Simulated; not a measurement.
# Si(111) with F on 50 % of the top atoms and H on the rest: bands and core levels

What would XPS and angle-resolved spectra of Si(111) with F on 50 % of the top atoms and H on the rest look like?

Program: an electronic-structure code. Level of theory: DFT, PBE, plane-wave PAW, scalar-relativistic; PAW set soft_1. Results are calculated unless marked as measured.

## 1. The starting structure

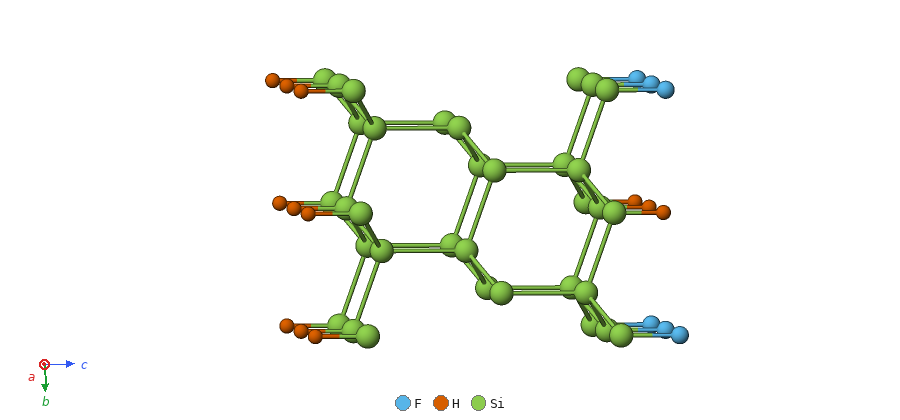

Start, viewed from the side, with the c axis across the page; fluorine blue, hydrogen orange, silicon green. Some periodic images of atoms are drawn too.

The cell holds 32 atoms: 2 F, 6 H and 24 Si. Its edges and angles: a = 7.679 Å, b = 7.679 Å, c = 24.144 Å, α = 90.0°, β = 90.0°, γ = 60.0°. It derives from Si. How the cell was made: terminated face; group: F; share of top atoms: 0.5; rest: H; oxygen in back bonds: 0; lower face: H. Regions: ad, 4 atoms (2 F and 2 H); L1, 4 atoms (4 Si); L2, 4 atoms (4 Si); L3, 4 atoms (4 Si); mid, 4 atoms (4 Si); rest, 12 atoms (8 Si and 4 H). Vacuum lies along c.

## 2. Relaxation

Levels and vacuum steps follow bond lengths, so the atoms are relaxed first. 12 atoms are held to stand for the bulk. A dipole correction cancels the field between unlike faces.

File input.yaml:

```yaml
crystal:
  lattice:
    - [7.6791796437, 0.0, 0.0]
    - [3.8395898218, 6.6503646517, 0.0]
    - [0.0, 0.0, 24.1437769138]
  atoms:
    - { symbol: F, position: [0.0, 0.0, 0.710070217] }
    - { symbol: F, position: [0.5, 0.0, 0.710070217] }
    - { symbol: H, position: [0.0, 0.5, 0.699301397] }
    - { symbol: H, position: [0.5, 0.5, 0.699301397] }
    - { symbol: Si, position: [0.0, 0.0, 0.642557996] }
    - { symbol: Si, position: [0.5, 0.0, 0.642557996] }
    - { symbol: Si, position: [0.0, 0.5, 0.642557996] }
    - { symbol: Si, position: [0.5, 0.5, 0.642557996] }
    - { symbol: Si, position: [0.833333333, 0.333333333, 0.610096091] }
    - { symbol: Si, position: [0.333333333, 0.333333333, 0.610096091] }
    - { symbol: Si, position: [0.833333333, 0.833333333, 0.610096091] }
    - { symbol: Si, position: [0.333333333, 0.833333333, 0.610096091] }
    - { symbol: Si, position: [0.833333333, 0.333333333, 0.512710377] }
    - { symbol: Si, position: [0.333333333, 0.333333333, 0.512710377] }
    - { symbol: Si, position: [0.833333333, 0.833333333, 0.512710377] }
    - { symbol: Si, position: [0.333333333, 0.833333333, 0.512710377] }
    - { symbol: Si, position: [0.166666667, 0.166666667, 0.480248472] }
    - { symbol: Si, position: [0.666666667, 0.166666667, 0.480248472] }
    - { symbol: Si, position: [0.166666667, 0.666666667, 0.480248472] }
    - { symbol: Si, position: [0.666666667, 0.666666667, 0.480248472] }
    - { symbol: Si, position: [0.166666667, 0.166666667, 0.382862757] }
    - { symbol: Si, position: [0.666666667, 0.166666667, 0.382862757] }
    - { symbol: Si, position: [0.166666667, 0.666666667, 0.382862757] }
    - { symbol: Si, position: [0.666666667, 0.666666667, 0.382862757] }
    - { symbol: Si, position: [0.0, 0.0, 0.350400852] }
    - { symbol: Si, position: [0.5, 0.0, 0.350400852] }
    - { symbol: Si, position: [0.0, 0.5, 0.350400852] }
    - { symbol: Si, position: [0.5, 0.5, 0.350400852] }
    - { symbol: H, position: [0.0, 0.0, 0.289929783] }
    - { symbol: H, position: [0.5, 0.0, 0.289929783] }
    - { symbol: H, position: [0.0, 0.5, 0.289929783] }
    - { symbol: H, position: [0.5, 0.5, 0.289929783] }
kpoints:
  mp_grid: { grid: [3, 3, 1] }
scf:
  occupations: { method: fermi_dirac, width: 0.02 }
  n_extra_bands: 23
hamiltonian:
  xc: pbe
  pseudopotentials: { kind: paw, paw: { folder: soft_1 } }
output:
  forces: true
  write_potential: true
  volumetric_format: []
efield:
  axis: 3
  dipole_correction: true
relax:
  f_tol: 0.03
  max_steps: 70
  constraints: [{ sites: [20, 21, 22, 23, 24, 25, 26, 27, 28, 29, 30, 31] }]
```

Run with:

```console
$ dft run input.yaml --threads 4 --pin off --max-ram 11264MiB --backend cpu --events-out ev --progress --plain --runs-dir out
```

Numbers of over 12 decimals in the logs are rounded to 6 here.

What it wrote:

```text
scf.n_extra_bands = 23 over 58 filled bands (N_el = 116.0): the run solves 81 bands
Engine: dft, x86_64-unknown-linux-gnu
Pseudopotentials: kind: paw
Pseudopotential: F, paw, valence charge 7, recommended cutoff 420 eV (normal), soft_1/F.paw
Pseudopotential: H, paw, valence charge 1, recommended cutoff 420 eV (normal), soft_1/H.paw
Pseudopotential: Si, paw, valence charge 4, recommended cutoff 420 eV (normal), soft_1/Si.paw
Functional definition: PBE
  parameter kappa = 0.804
  parameter beta = 0.066725
  exchange = pbe_x(kappa = kappa, mu = beta*pi^2/3)
  correlation = pbe_c(beta = beta)
Crystal: 32 atoms, lattice volume = 1233.007 Å³
Basis set: ecut = 420 eV, 24051 PW (Γ), exchange–correlation on 108×108×324 points (8 copies of the dense FFT grid, shifted against one another)
Bands: 81, of which v1, the nominal top of the filled ones, is band 58 counted from 1 (57 counted from 0)
Symmetry: 4 space group operations
Space group: Pm (ITA 6), of the structure as read, at distance tolerance 1.1e-4 Å
k-points: 4 of 9 (time reversal used)
Non-local potential: F, projectors of the file, l = 0: 2, l = 1: 2, l = 2: 1
Non-local potential: H, projectors of the file, l = 0: 2, l = 1: 1
Non-local potential: Si, projectors of the file, l = 0: 2, l = 1: 2, l = 2: 1
PAW form: soft (Blöchl's): semilocal exchange-correlation on the pseudo side does not see the compensation charge
PAW one-centre angular grid: F, 110 points (default); XC on 64 Gauss nodes
PAW one-centre angular grid: H, 110 points (default); XC on 64 Gauss nodes
PAW one-centre angular grid: Si, 110 points (default); XC on 64 Gauss nodes
Initial density: superposition of atomic densities (neutral atoms: chi_scale 0, normalization atom)
Initial wavefunctions: pseudopotential atomic-orbital guess
Functional: x = pbe(κ = 0.804, μ = 0.219515), c = pbe(β = 0.066725)
SCF iter   1: F=—  HF=-16977.228616 eV  |F-HF|=—  |Δ(HF+E_count)|=         —  Δρ=4.23e-2  dr2=1.91e1  ethr=3.10e-3  p=-0.000 e·Å  D=-3.55e-8 V/Å  ΔV_dip=0.00 eV  dr2_dipole=5.38e-2  V_vac-E_F(+/−)=6.29/6.29 eV  ⟨swp⟩=9.8  Hψ=2158  notcnv=0  defer=7
efield: sawtooth ramp at fractional position 0.9500 (placed from the atoms, in the widest stretch of the axis that holds none; the zero of the levels goes with the place), width 0.1000; the density the first Hamiltonian is built on has a dipole p = -0.000 e·Å; the dipole correction subtracts the counter field D = -3.55e-8 V/Å, which shifts the + side's vacuum level by +0.00 eV against the − side's; the planar-averaged density in the ramp window peaks in size at 2.0e-6 e/Å³
preconditioner: auto → Resta (q_TF=auto, 1.840 Å⁻¹)  ε∞=2.8  [insulator: Δε(μ)=1.365 eV  Ē_g=8.385 eV  σ=0.020 eV  W_gap=1.00  n_scr=134 (ndim 8)  ℏωp=11.2 eV  f_vac=0.485  D(μ)=0.00/eV (n_scr^D=0)  ε∞_Penn≈2.8  vacuum switching on, ρ_ref=5.1e-3 e/Å³]
SCF iter   2: F=—  HF=-16972.968272 eV  |F-HF|=—  |Δ(HF+E_count)|=    4.26e0  Δρ=2.09e-2  dr2=4.67e0  ethr=3.10e-3  p=-0.198 e·Å  D=-2.91e-2 V/Å  ΔV_dip=0.70 eV  dr2_dipole=4.38e-3  V_vac-E_F(+/−)=6.24/5.54 eV  ⟨swp⟩=3.0  Hψ=661  notcnv=0  defer=64
SCF iter   3: F=—  HF=-16972.157442 eV  |F-HF|=—  |Δ(HF+E_count)|=   8.11e-1  Δρ=1.27e-2  dr2=1.65e0  ethr=3.10e-3  p=-0.121 e·Å  D=-1.78e-2 V/Å  ΔV_dip=0.43 eV  dr2_dipole=1.31e-1  V_vac-E_F(+/−)=5.09/4.66 eV  ⟨swp⟩=3.0  Hψ=665  notcnv=0  defer=62
SCF iter   4: F=—  HF=-16971.793144 eV  |F-HF|=—  |Δ(HF+E_count)|=   3.64e-1  Δρ=1.59e-3  dr2=8.77e-2  ethr=1.42e-3  p=-0.347 e·Å  D=-5.10e-2 V/Å  ΔV_dip=1.23 eV  dr2_dipole=2.93e-2  V_vac-E_F(+/−)=5.39/4.16 eV  ⟨swp⟩=3.0  Hψ=671  notcnv=0  defer=58
SCF iter   5: F=—  HF=-16971.794859 eV  |F-HF|=—  |Δ(HF+E_count)|=   1.71e-3  Δρ=9.48e-4  dr2=1.98e-2  ethr=7.56e-5  p=-0.258 e·Å  D=-3.78e-2 V/Å  ΔV_dip=0.91 eV  dr2_dipole=3.74e-3  V_vac-E_F(+/−)=5.18/4.27 eV  ⟨swp⟩=3.8  Hψ=456  notcnv=0  defer=54
SCF iter   6: F=—  HF=-16971.800185 eV  |F-HF|=—  |Δ(HF+E_count)|=   5.33e-3  Δρ=3.39e-4  dr2=2.64e-3  ethr=1.71e-5  p=-0.274 e·Å  D=-4.02e-2 V/Å  ΔV_dip=0.97 eV  dr2_dipole=2.30e-4  V_vac-E_F(+/−)=5.13/4.16 eV  ⟨swp⟩=3.8  Hψ=489  notcnv=0  defer=54
SCF iter   7: F=—  HF=-16971.801003 eV  |F-HF|=—  |Δ(HF+E_count)|=   8.18e-4  Δρ=1.07e-4  dr2=2.53e-4  ethr=2.28e-6  p=-0.279 e·Å  D=-4.10e-2 V/Å  ΔV_dip=0.99 eV  dr2_dipole=3.86e-5  V_vac-E_F(+/−)=5.12/4.13 eV  ⟨swp⟩=2.0  Hψ=482  notcnv=0  defer=54
SCF iter   8: F=—  HF=-16971.801106 eV  |F-HF|=—  |Δ(HF+E_count)|=   1.02e-4  Δρ=3.04e-5  dr2=2.33e-5  ethr=2.18e-7  p=-0.282 e·Å  D=-4.14e-2 V/Å  ΔV_dip=1.00 eV  dr2_dipole=3.39e-7  V_vac-E_F(+/−)=5.11/4.11 eV  ⟨swp⟩=2.0  Hψ=492  notcnv=0  defer=54
SCF iter   9: F=-16971.801110 eV  HF=-16971.801110 eV  |F-HF|=2.42e-7  |Δ(HF+E_count)|=   4.64e-6  Δρ=1.01e-5  dr2=1.82e-6  ethr=1.94e-8  p=-0.282 e·Å  D=-4.13e-2 V/Å  ΔV_dip=1.00 eV  dr2_dipole=2.62e-8  V_vac-E_F(+/−)=5.11/4.11 eV  ⟨swp⟩=13.0  Hψ=3213  notcnv=0
SCF 1 converged in 9 iterations: F = -16971.801110 eV  dr2 = 1.82e-6
  greatest PAW one-centre occupation: 0.932 electrons in one spin orbital (limit 2), on the F atom at site 1 (counted from 0), in its partial waves of l = 0
relax step   1: F+E_penalty+E_count = -16971.80111013 eV  Δ(F+E_penalty+E_count) = +0.000e0 eV  max|allowed force component| = 2.842e0 eV/Å  Δτ_max = 0.0000 Å  (9 SCF iters, dr2 threshold 2.25e-5 eV, accepted)
Initial density: handed on by an earlier stage of this run
Initial wavefunctions: those handed on with the density
iter 1 solved again at ethr=1.02e-4 eV; its pass at ethr=3.10e-3 eV (dr2=1.18e-1 eV) is discarded
SCF iter   1: F=—  HF=-16972.118471 eV  |F-HF|=—  |Δ(HF+E_count)|=         —  Δρ=3.81e-3  dr2=1.20e-1  ethr=1.02e-4  p=-0.282 e·Å  D=-4.13e-2 V/Å  ΔV_dip=1.00 eV  dr2_dipole=2.79e-4  V_vac-E_F(+/−)=5.09/4.09 eV  ⟨swp⟩=2.0  Hψ=1167  notcnv=0  defer=52
efield: sawtooth ramp at fractional position 0.9500 (handed on by an earlier solve), width 0.1000; the density the first Hamiltonian is built on has a dipole p = -0.282 e·Å; the dipole correction subtracts the counter field D = -4.13e-2 V/Å, which shifts the + side's vacuum level by +1.00 eV against the − side's; the planar-averaged density in the ramp window peaks in size at 2.3e-6 e/Å³
preconditioner: auto → Resta (q_TF=auto, 1.840 Å⁻¹)  ε∞=3.0  [insulator: Δε(μ)=1.033 eV  Ē_g=8.010 eV  σ=0.020 eV  W_gap=1.00  n_scr=134 (ndim 8)  ℏωp=11.2 eV  f_vac=0.508  D(μ)=0.00/eV (n_scr^D=0)  ε∞_Penn≈3.0  vacuum switching on, ρ_ref=4.7e-3 e/Å³]
[...]
SCF iter   3: F=—  HF=-16972.151164 eV  |F-HF|=—  |Δ(HF+E_count)|=   9.20e-7  Δρ=8.68e-6  dr2=9.08e-7  ethr=6.96e-9  p=-0.300 e·Å  D=-4.40e-2 V/Å  ΔV_dip=1.06 eV  dr2_dipole=1.08e-7  V_vac-E_F(+/−)=5.16/4.10 eV  ⟨swp⟩=2.0  Hψ=424  notcnv=0  defer=52
SCF iter   4: F=—  HF=-16972.151165 eV  |F-HF|=—  |Δ(HF+E_count)|=   4.48e-7  Δρ=5.68e-6  dr2=4.89e-7  ethr=7.83e-10  p=-0.299 e·Å  D=-4.39e-2 V/Å  ΔV_dip=1.06 eV  dr2_dipole=4.69e-8  V_vac-E_F(+/−)=5.16/4.10 eV  ⟨swp⟩=2.2  Hψ=437  notcnv=0  defer=52
SCF iter   5: F=-16972.151165 eV  HF=-16972.151165 eV  |F-HF|=1.61e-9  |Δ(HF+E_count)|=   1.87e-8  Δρ=7.77e-7  dr2=1.09e-8  ethr=8.62e-11  p=-0.299 e·Å  D=-4.39e-2 V/Å  ΔV_dip=1.06 eV  dr2_dipole=3.60e-10  V_vac-E_F(+/−)=5.16/4.10 eV  ⟨swp⟩=8.8  Hψ=2435  notcnv=0
SCF 5 converged in 5 iterations: F = -16972.151165 eV  dr2 = 1.09e-8
relax step   5: F+E_penalty+E_count = -16972.15116453 eV  Δ(F+E_penalty+E_count) = -1.842e-5 eV  max|allowed force component| = 2.329e-2 eV/Å  Δτ_max = 0.0000 Å  (5 SCF iters, accepted)
NSCF: frozen V_eff on 4 k-points
the band table was solved once a step of the walk had ended and its energy, with any forces and stress, was formed, with the checks that follow a solve (2308 applications of the Hamiltonian). They found nothing against the state; the energy, forces and stress were not computed again (output.eigenvalues in the input reference)
WARN: The output density's exchange-correlation potential varies sharply where the density is thin. Do not read a vacuum level from v_tot or v_xc, or from such a field of the output density. On a cell that repeats whose density bears no net charge and no dipole along the vacuum's axis use v_es (v_loc + v_h of the components); under efield.dipole_correction with no amplitude use v_es + v_field, which holds any externa [...]
SCF converged after 5 iterations
Free energy (F): -16972.151165 eV
Harris-Foulkes:  -16972.151165 eV  (|F-HF|=1.61e-9)
Internal energy: -16972.151165 eV  (E = F + TS)
E sigma→0 (E₀):  -16972.151165 eV
Fermi energy:    0.006978 eV
Dipole field:    D = -0.043928 V/Å  (p = -0.299326 e·Å, saw-weighted, corrected)
Work function:   Φ+ = 5.1596 eV   Φ− = 4.0990 eV
Levels:          The Fermi level and band energies are counted from a zero that moves with the ramp; work functions are not
--- Per-component energies (eV) ---
  E_band       = -723.158078
  E_kinetic    = 1451.979586
  E_local      = -31044.556604  (includes V_loc(G=0)·N_el)
  E_nonlocal   = 724.499034
  E_hartree    = 14869.727302
  E_xc         = -1558.984668
  E_vxc        = -1407.459025  (∫ρ·V_xc dr)
  E_paw        = -12692.252910  (= ΣΔE_a)
  E_vpaw       = -189.463334  (= ΣTr[D̂ρ^β])
  E_aug_tail   = -0.003647  (compensation charges beyond the density's cutoff)
  E_efield     = 0.006574  (sawtooth field / dipole correction)
  E_vefield    = 2.389789  (∫n·V_field dr)
  E_ewald      = 11277.434169
  E_smearing   = -0.000000  (= −TS)
  E_closure    = -0.000000  (closes the sum)
  Σ components = -16972.151165   (vs F -16972.151165, Δ=0.00e0)
--- Forces (eV/Å), atoms counted from 1 ---
  atom   1  F     -0.00000000     0.00223615    -0.02329327
  atom   2  F     -0.00000000     0.00223615    -0.02329327
  atom   3  H      0.00000000    -0.00551966     0.01139419
  atom   4  H      0.00000000    -0.00551966     0.01139419
  atom   5  Si     0.00000000    -0.00388334     0.02132419
  atom   6  Si     0.00000000    -0.00388334     0.02132419
  atom   7  Si    -0.00000000     0.00496172     0.01223877
  atom   8  Si    -0.00000000     0.00496172     0.01223877
  atom   9  Si     0.00000000    -0.00845840    -0.00655075
  atom  10  Si     0.00000000    -0.00845840    -0.00655075
  atom  11  Si    -0.00000000     0.00994722    -0.00357824
  atom  12  Si    -0.00000000     0.00994722    -0.00357824
  atom  13  Si     0.00000000    -0.00733140    -0.00664393
  atom  14  Si     0.00000000    -0.00733140    -0.00664393
  atom  15  Si    -0.00000000     0.00800071    -0.00300081
  atom  16  Si    -0.00000000     0.00800071    -0.00300081
  atom  17  Si     0.00000000    -0.00260108     0.00458105
  atom  18  Si     0.00000000    -0.00260108     0.00458105
  atom  19  Si    -0.00000000     0.00249312    -0.00265966
  atom  20  Si    -0.00000000     0.00249312    -0.00265966
  atom  21  Si    -0.00000000     0.00230175    -0.07619610
  atom  22  Si    -0.00000000     0.00230175    -0.07619610
  atom  23  Si     0.00000000    -0.00232646    -0.07936056
  atom  24  Si     0.00000000    -0.00232646    -0.07936056
  atom  25  Si     0.00000000    -0.00209146     0.85133690
  atom  26  Si     0.00000000    -0.00209146     0.85133690
  atom  27  Si    -0.00000000     0.00191047     0.84523277
  atom  28  Si    -0.00000000     0.00191047     0.84523277
  atom  29  H      0.00000000    -0.00002450    -0.77222820
  atom  30  H      0.00000000    -0.00002450    -0.77222820
  atom  31  H     -0.00000000     0.00037607    -0.77267616
  atom  32  H     -0.00000000     0.00037607    -0.77267616
  max |Σ_I F_I| component: 1.60e-4 eV/Å
--- Band table (eV) ---
  k-point 0: bands = [... 54 lower, -0.9620, -0.9546, -0.5291, -0.5202, 0.5337, 0.5506, 0.5688, 1.0397, ... 19 higher]
  k-point 1: bands = [... 54 lower, -1.8595, -1.5710, -1.4242, -0.9121, 0.6855, 1.2963, 1.3203, 1.4919, ... 19 higher]
  k-point 2: bands = [... 54 lower, -1.8562, -1.5461, -1.4494, -0.9211, 0.6829, 1.2916, 1.3298, 1.4656, ... 19 higher]
  k-point 3: bands = [... 54 lower, -2.2638, -1.8852, -1.7745, -1.6699, 1.5805, 1.7040, 2.0166, 2.0795, ... 19 higher]
--- Relaxed structure (5 steps of the walk, 5 accepted, 0 SCFs on fresh bases) ---
  F+E_penalty+E_count = -16972.15116453 eV   max|allowed force component| = 2.329e-2 eV/Å
  atoms:
    - { symbol: F, position: [0.000375182, -0.000750365, 0.710420] }
    - { symbol: F, position: [0.500375, -0.000750365, 0.710420] }
    - { symbol: H, position: [-0.000625538, 0.501251, 0.706213] }
    - { symbol: H, position: [0.499374, 0.501251, 0.706213] }
    - { symbol: Si, position: [-0.000114411, 0.000228821, 0.642800] }
    - { symbol: Si, position: [0.499886, 0.000228821, 0.642800] }
    - { symbol: Si, position: [0.000169273, 0.499661, 0.644125] }
    - { symbol: Si, position: [0.500169, 0.499661, 0.644125] }
    - { symbol: Si, position: [0.832632, 0.334737, 0.611748] }
    - { symbol: Si, position: [0.332632, 0.334737, 0.611748] }
    - { symbol: Si, position: [0.834077, 0.831845, 0.611509] }
    - { symbol: Si, position: [0.334077, 0.831845, 0.611509] }
    - { symbol: Si, position: [0.833468, 0.333063, 0.513864] }
    - { symbol: Si, position: [0.333468, 0.333063, 0.513864] }
    - { symbol: Si, position: [0.833185, 0.833631, 0.513542] }
    - { symbol: Si, position: [0.333185, 0.833631, 0.513542] }
    - { symbol: Si, position: [0.166513, 0.166974, 0.480620] }
    - { symbol: Si, position: [0.666513, 0.166974, 0.480620] }
    - { symbol: Si, position: [0.166804, 0.666393, 0.480621] }
    - { symbol: Si, position: [0.666804, 0.666393, 0.480621] }
    - { symbol: Si, position: [0.166667, 0.166666667, 0.382862757] }
    - { symbol: Si, position: [0.666667, 0.166666667, 0.382862757] }
    - { symbol: Si, position: [0.1666666665, 0.666666667, 0.382862757] }
    - { symbol: Si, position: [0.666667, 0.666666667, 0.382862757] }
    - { symbol: Si, position: [0.0, 0.0, 0.350400852] }
    - { symbol: Si, position: [0.500000, 0, 0.350400852] }
    - { symbol: Si, position: [0.0, 0.500000, 0.350400852] }
    - { symbol: Si, position: [0.500000, 0.500000, 0.350400852] }
    - { symbol: H, position: [0.0, 0.0, 0.289929783] }
    - { symbol: H, position: [0.500000, 0, 0.289929783] }
    - { symbol: H, position: [0.0, 0.500000, 0.289929783] }
    - { symbol: H, position: [0.500000, 0.500000, 0.289929783] }
```

The job ended after 2.2 min (4 threads of Intel Xeon at 2.50GHz (Skylake/Cascade Lake), shared host; peak memory 2.1 GiB).

Step by step:

| step | energy less that of the first step (eV) | largest force component (eV/Å) |
| --- | --- | --- |
| 1 | 0.0000 | 2.8417 |
| 2 | -0.2912 | 1.0794 |
| 3 | -0.3286 | 0.3958 |
| 4 | -0.3500 | 0.0225 |
| 5 | -0.3501 | 0.0233 |

The run keeps the 4 symmetry operations that it works with, so distortions that break them were not tested.

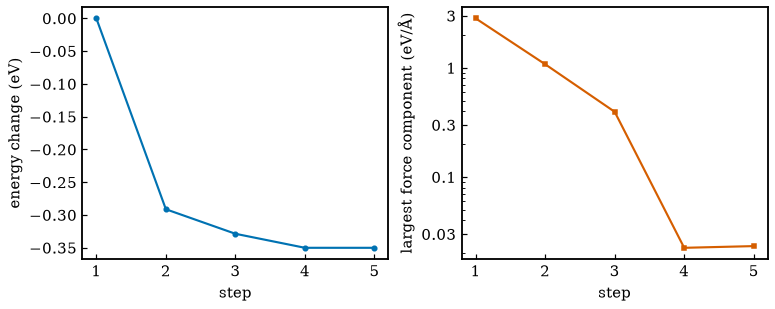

Energy and largest force along the relaxation.

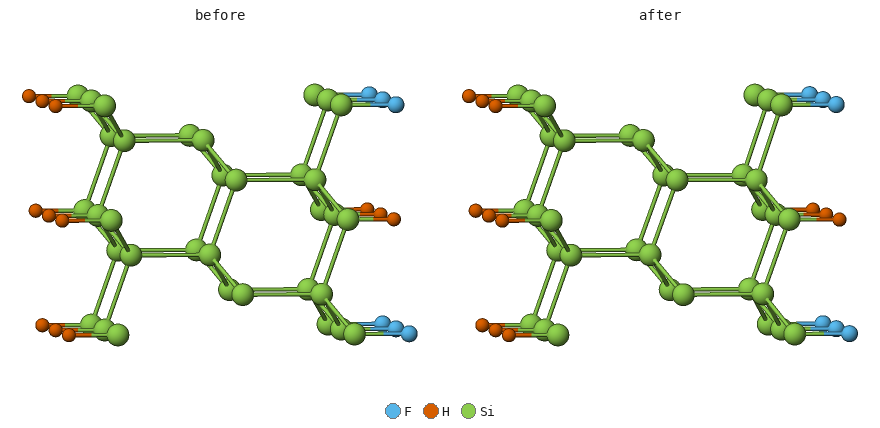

Before and after, at one scale.

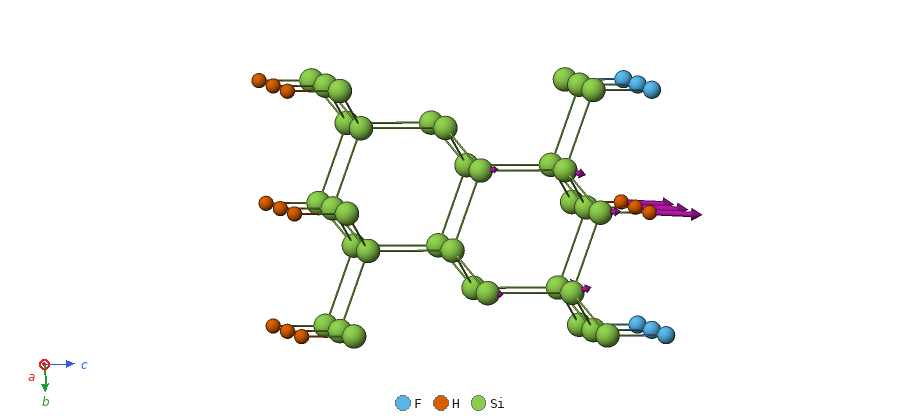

Displacements in the relaxation, exaggerated; the longest in the cell stands for 0.17 Å. Some periodic images of atoms are drawn too.

The atoms that moved most (Å):

| atom | dx | dy | dz | length |
| --- | --- | --- | --- | --- |
| H4 | 0.000 | 0.008 | 0.167 | 0.167 |
| H3 | 0.000 | 0.008 | 0.167 | 0.167 |
| Si10 | 0.000 | 0.009 | 0.040 | 0.041 |
| Si9 | 0.000 | 0.009 | 0.040 | 0.041 |
| Si7 | 0.000 | -0.002 | 0.038 | 0.038 |
| Si8 | 0.000 | -0.002 | 0.038 | 0.038 |
| Si12 | 0.000 | -0.010 | 0.034 | 0.036 |
| Si11 | 0.000 | -0.010 | 0.034 | 0.036 |

Numbers from this step:

| Item | Value |
| --- | --- |
| free energy | -16972.1512 eV |
| Fermi energy | 0.006978 eV |
| symmetry operations | 4 |
| gap on the k-mesh | 1.054 eV |
| ionisation potential, upper face | 5.687 eV |
| upper vacuum level less the lowest empty level (Kohn–Sham affinity) | 4.633 eV |
| ionisation potential, lower face | 4.626 eV |

The relaxation ends 11 meV an atom lower, with a largest force component of 0.023 eV/Å on the free atoms.

(Continued in part 2 of 4.)

[Logs are printed without paths, hosts, clocks, repeated set-up lines and the standing remarks that a program may print on its own settings, such as how far it seeks lower states.]

[Hosts, paths, dates, database ids (printed as entryN), source tags and the programs' standing remarks are cut or masked in the printed files.]

[Maps of the electrostatic potential energy from the program leave out the sawtooth potential of an applied field or a dipole correction, so their vacuum need not be flat; work functions include it.]
